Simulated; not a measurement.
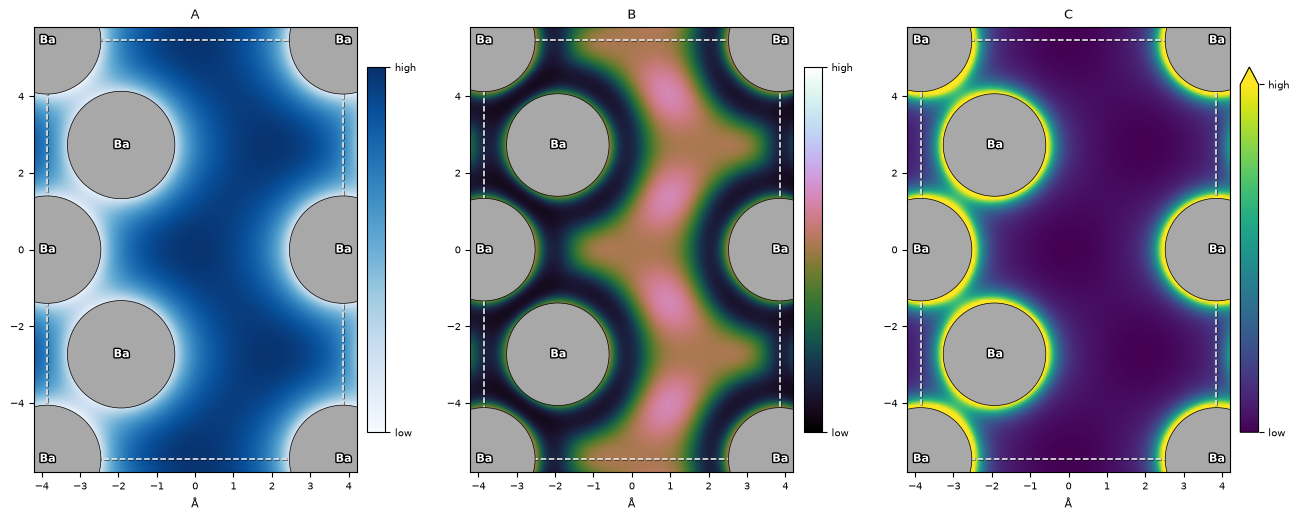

Ba: 3 fields on the (110) plane of the conventional cell, with unlabelled colour scales. Grey discs cover the atomic cores.

Space group Fd-3m; set up as Ba, diamond; a generated structure, not necessarily the stable one.

Method: DFT, PBE, plane waves (420 eV) with PAW, scalar-relativistic.

The calculation's input:

```
crystal:
  lattice:
    - [0.0, 3.8572767553, 3.8572767553]
    - [3.8572767553, 0.0, 3.8572767553]
    - [3.8572767553, 3.8572767553, 0.0]
  atoms:
    - { symbol: Ba, position: [0.125, 0.125, 0.125] }
    - { symbol: Ba, position: [0.875, 0.875, 0.875] }
hamiltonian:
  xc: pbe
  pseudopotentials:
    kind: paw
    paw:
      Ba: "pseudopotentials/Ba.paw"
basis:
  ecutwfc: 420
  fft_grid_basis: typed
kpoints:
  mp_grid: { grid: [4, 4, 4], shift: [0, 0, 0] }
magnetization:
  spin_polarized: false
scf:
  occupations: { method: fermi_dirac, width: 0.1 }
output:
  write_density: true
  write_potential: true
  elf: true
  volumetric_format: npy
```

Launched as:

```sh
dft run input.yaml --threads 4 --pin off --max-ram 8192MiB --backend cpu --events-out ev --progress --plain --runs-dir out
```

Below, planes, directions and counts refer to the conventional cell (a = 7.71 Å, b = 7.71 Å, c = 7.71 Å, α = 90.00°, β = 90.00°, γ = 90.00°).

**Which field does each panel show? The fields are: electron localisation function, electrostatic potential energy of an electron and valence pseudo-density.**

Panel A: electrostatic potential energy of an electron (low next to the atoms, rising into the space between them). Panel B: electron localisation function. Panel C: valence pseudo-density. From the grid: Ba–Ba (3.34 Å): ρ is about 0.13 e/Å³ halfway; the ELF is about 0.05 at the midpoint (no shared electron pair shows on this line).

Cost: the run behind this (2 atoms in its input) took 0.45 s (wall time) on 4 threads of Arm Neoverse V1, with a peak memory of 0.33 GiB. The host was shared, and the program was a development build.
